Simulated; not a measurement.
LiMg: band-structure calculation

LiMg (R-3m, 2 atoms in the cell), computed with DFT, PBEsol, all-electron LAPW, scalar-relativistic, no spin polarisation.

It belongs to a series of runs on one base structure; here: volume scaled by 0.5, LAPW. Figures and captions count atoms from 1; the log counts them from 0 in places.

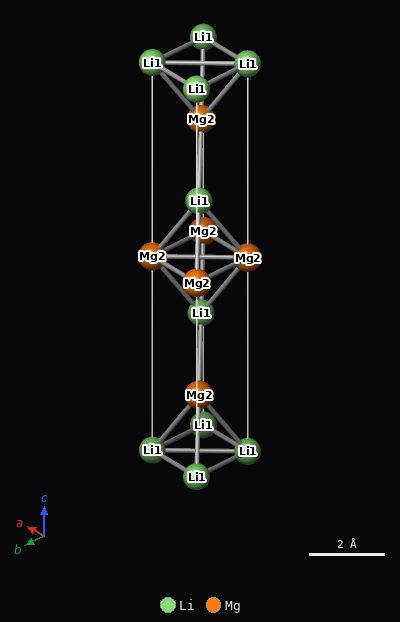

Figure 1. The input geometry (ball-and-stick view of the cell 3 times as large as that of the calculation, set on its symmetry axes, seen at an oblique angle; atoms are numbered from 1 in the order of the input).

### Summary

| quantity | value |
| --- | --- |
| outcome | converged |
| space group (tolerance 0.01 Å) | R-3m (166) |
| electrons in bands (core shells apart) | 13 |
| free energy | −5640.4893 eV |
| Fermi energy | 8.769 eV |
| pressure | 58.02 GPa |
| electronic character | metal |
| largest force (length of the vector) | under 0.001 eV/Å |
| hardware | 1 thread of Arm Neoverse V1, 112 GiB of memory available, shared host |
| wall time | 19 s |
| peak memory | 0.39 GiB |

### Remarks

The cell is under a pressure of 58 GPa at this level, so it is not at its equilibrium volume.

### Input
```yaml
crystal:
  lattice:
    - [1.285860594, 0.74239196, 3.6712584209]
    - [-1.285860594, 0.74239196, 3.6712584209]
    - [0.0, -1.4847839202, 3.6712584209]
  atoms:
    - { symbol: Li, position: [0.0, 0.0, 0.0] }
    - { symbol: Mg, position: [0.5, 0.5, 0.5] }
kpoints:
  mp_grid: { grid: [14, 14, 14] }
  band_path:
    path:
      - [0.0, 0.0, 0.0]
      - [0.5, 0.5, 0.5]
      - [0.8060721095, 0.1939278905, 0.5]
      - [0.5, -0.1939278905, 0.1939278905]
      - [0.5, 0.0, 0.0]
      - [0.0, 0.0, 0.0]
      - [0.3469639453, -0.3469639453, 0.0]
      - [0.6530360547, 0.0, 0.3469639453]
      - [0.5, 0.0, 0.5]
    npoints: 6
scf:
  occupations: { method: fermi_dirac, width: 0.05 }
hamiltonian:
  xc: pbesol
  pseudopotentials: { kind: all_electron, lapw: { basis_error: 0.001 } }
output:
  forces: true
  stress: true
  eigenvalues: true
  populations: true
```

Launched with:
```bash
dft run input.yaml --threads 1 --pin off --max-ram 2048MiB --backend cpu --events-out ev --progress --plain --runs-dir out
```

### The program's output
```
Li: projections on atomic orbitals take those of the free atom 1s2 2s1, of charge +0.00 (hamiltonian.pseudopotentials.projection_atoms)
Mg: projections on atomic orbitals take those of the free atom 1s2 2s2 2p6 3s2, of charge +0.00 (hamiltonian.pseudopotentials.projection_atoms)
LAPW: plane waves up to 7.175 Å⁻¹, error target 1.0e-3 eV per atom; small_component_spin mean_spin; Li in spheres of 1.075 Å, 3 of its electrons in bands, Dirac shells []; Mg in spheres of 1.286 Å, 10 of its electrons in bands, Dirac shells [] (how accurate: hamiltonian.pseudopotentials.lapw.basis_error, Limitations)
Engine: dft, aarch64-unknown-linux-gnu
Pseudopotentials: kind: all_electron
Pseudopotential: Li, LAPW, valence charge 3, lapw/all_electron/scalar/gaussian/Li, Koelling and Harmon's equation, gaussian nucleus
Pseudopotential: Mg, LAPW, valence charge 10, lapw/all_electron/scalar/gaussian/Mg, Koelling and Harmon's equation, gaussian nucleus
Functional definition: PBEsol
  exchange = pbesol_x
  correlation = pbesol_c
Crystal: 2 atoms, lattice volume = 21.028 Å³
Basis set: ecut = 196.15466003668607 eV, 129 PW (Γ), FFT grids on a1−a3, a2−a3, a3, exchange–correlation at level 2
Bands: 11, of which v1, the nominal top of the filled ones, is band 7 counted from 1 (6 counted from 0)
Symmetry: 12 space group operations
Space group: R-3m (ITA 166), of the structure as read, at distance tolerance 2.8e-5 Å
k-points: 288 of 2744
Non-local potential: Li, projectors of the file, none
Non-local potential: Mg, projectors of the file, none
Initial density: superposition of atomic densities (chi_scale 0.1, normalization cell, long waves kept (reshape's long-wave potential 0.00 eV rms))
Initial wavefunctions: plane waves of lowest kinetic energy (no species holds an atomic orbital)
Functional: x = pbesol(κ = 0.804, μ = 0.12345679012345678), c = pbesol(β = 0.046)
iter 1 solved again at ethr=1.68e-3 eV; its pass at ethr=1.00e-1 eV (dr2=2.19e-1 eV) is discarded
SCF iter   1: F=—  HF=-5640.604232 eV  |F-HF|=—  |Δ(HF+E_count)|=         —  Δρ=2.19e-2  dr2=2.19e-1  ethr=1.68e-3  ⟨swp⟩=2.2  Hψ=23452  notcnv=0
preconditioner: auto → none  [metal: Δε(μ)=0.015 eV  Ē_g=10.805 eV  σ=0.050 eV  W_gap=0.08  n_scr=2 (ndim 8)  ℏωp=14.0 eV  f_vac=0.000  D(μ)=0.57/eV (n_scr^D=2)  sad-step TF]
SCF iter   2: F=—  HF=-5640.528882 eV  |F-HF|=—  |Δ(HF+E_count)|=   7.53e-2  Δρ=1.40e-2  dr2=9.05e-2  ethr=1.68e-3  ⟨swp⟩=2.0  Hψ=8947  notcnv=0
iter 3 solved again at ethr=1.86e-5 eV; its pass at ethr=6.96e-4 eV (dr2=2.41e-3 eV) is discarded
SCF iter   3: F=—  HF=-5640.490114 eV  |F-HF|=—  |Δ(HF+E_count)|=   3.88e-2  Δρ=2.46e-3  dr2=2.41e-3  ethr=1.86e-5  ⟨swp⟩=2.0  Hψ=16080  notcnv=0
SCF iter   4: F=—  HF=-5640.489273 eV  |F-HF|=—  |Δ(HF+E_count)|=         —  Δρ=5.04e-4  dr2=4.81e-5  ethr=1.86e-5  ⟨swp⟩=2.0  Hψ=7722  notcnv=0
the basis was enlarged: its passes take 131.7 KiB over the memory plan, 1 of 1 planned eigensolver slots
SCF iter   5: F=—  HF=-5640.489258 eV  |F-HF|=—  |Δ(HF+E_count)|=   1.50e-5  Δρ=8.42e-5  dr2=3.72e-6  ethr=3.70e-7  ⟨swp⟩=2.0  Hψ=7699  notcnv=0
SCF iter   6: F=-5640.489256 eV  HF=-5640.489256 eV  |F-HF|=8.95e-9  |Δ(HF+E_count)|=   2.66e-6  Δρ=7.93e-6  dr2=1.81e-8  ethr=2.86e-8  ⟨swp⟩=2.0  Hψ=7706  notcnv=0
SCF 1 converged in 6 iterations: F = -5640.489256 eV  dr2 = 1.81e-8
```

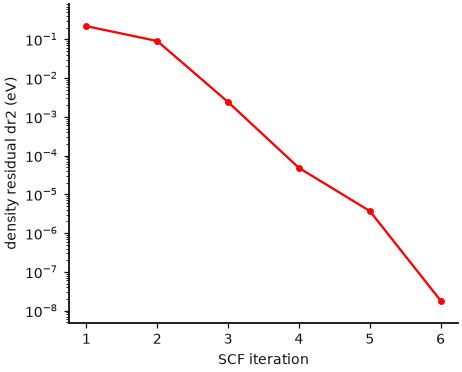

Figure 2. Convergence of the self-consistent field: density residual dr2 against the SCF iteration. The residual falls at every step.

```
NSCF: frozen V_eff on 49 k-points
SCF converged after 6 iterations
Free energy (F): -5640.489256 eV
Harris-Foulkes:  -5640.489256 eV  (|F-HF|=8.95e-9)
Internal energy: -5640.484941 eV  (E = F + TS)
E sigma→0 (E₀):  -5640.487098 eV
Entropy (-TS):   -0.004315 eV (-2.157 meV/atom)
Fermi energy:    8.769262 eV
--- Per-component energies (eV) ---
  E_band       = -386.713448
  E_kinetic    = 5666.912061
  E_xc         = -489.784875
  E_electrostatic = -10817.612127  (all electrons and nuclei)
  E_smearing   = -0.004315  (= −TS)
  E_closure    = 0.000000  (closes the sum)
  E_atoms      = -5638.963879  (free atoms, spherical and without spin; not in F)
  Σ components = -5640.489256   (vs F -5640.489256, Δ=0.00e0)
  Basis errors (estimates in eV, not in F): energy 2.7e-4 per atom: plane waves 2.3e-4 (1.2e-4 summed), levels above the bands 8.2e-111, relativity 1.5e-9, radial functions 4.0e-5, core shells 7.0e-14; eigenvalues (radial functions only) 1.6e-5; not estimated: angular momenta, meshes, grids; target (lapw.basis_error) 1.0e-3; muffin-tin radii Li 1.075 Å, Mg 1.286 Å
--- Forces (eV/Å), atoms counted from 1 ---
  atom   1  Li     0.00000000    -0.00000000    -0.00000000
  atom   2  Mg    -0.00000000     0.00000000    -0.00000000
  max |Σ_I F_I| component: 1.58e-30 eV/Å
--- Stress (GPa, compression-positive) ---
       58.057028      -0.000000       0.000000
       -0.000000      58.057028       0.000000
        0.000000       0.000000      57.948145
  P = ⅓ Tr σ = 58.0207 GPa (580.207 kbar)
--- Band table (eV; the first three rows and the last of 288) ---
  k-point 0: bands = ["-66.2140", "-36.4225", "-33.1688", "-33.0387", "-33.0387", "1.0486", "8.6140", "12.5633", "25.7718", "25.7718", "26.2923"]
  k-point 1: bands = ["-66.2121", "-36.4182", "-33.1668", "-33.0510", "-33.0415", "1.1844", "8.7077", "12.6442", "23.4422", "24.9453", "25.9653"]
  k-point 2: bands = ["-66.2068", "-36.4061", "-33.1612", "-33.0852", "-33.0494", "1.5890", "8.9810", "12.8659", "20.5860", "23.7749", "24.0735"]
  k-point 287: bands = ["-66.2139", "-36.4347", "-33.1544", "-33.0388", "-33.0388", "1.8163", "5.2366", "20.2011", "23.8847", "23.8847", "24.0493"]
--- Löwdin populations: 2 sites ---
  site symbol       q [e]
     0     Li      3.1083
     1     Mg     11.3662
  spilling = 0.035031 (of n_electrons = 15.000000)
```

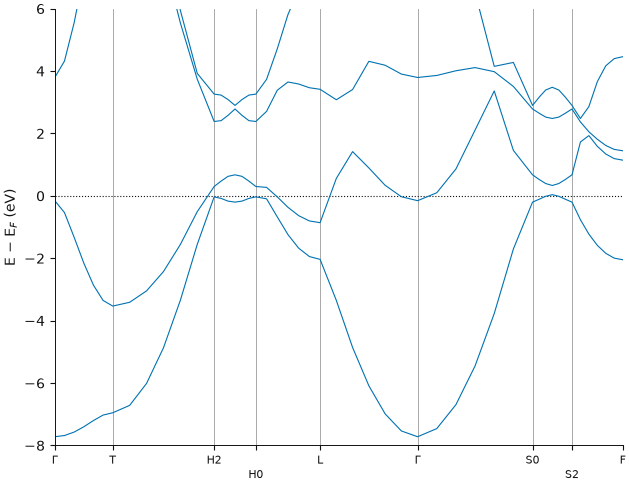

Figure 3. Band structure along Γ–T–H2–H0–L–Γ–S0–S2–F, with energies from the Fermi level. Bands cross the Fermi level: a metal at this level of theory.
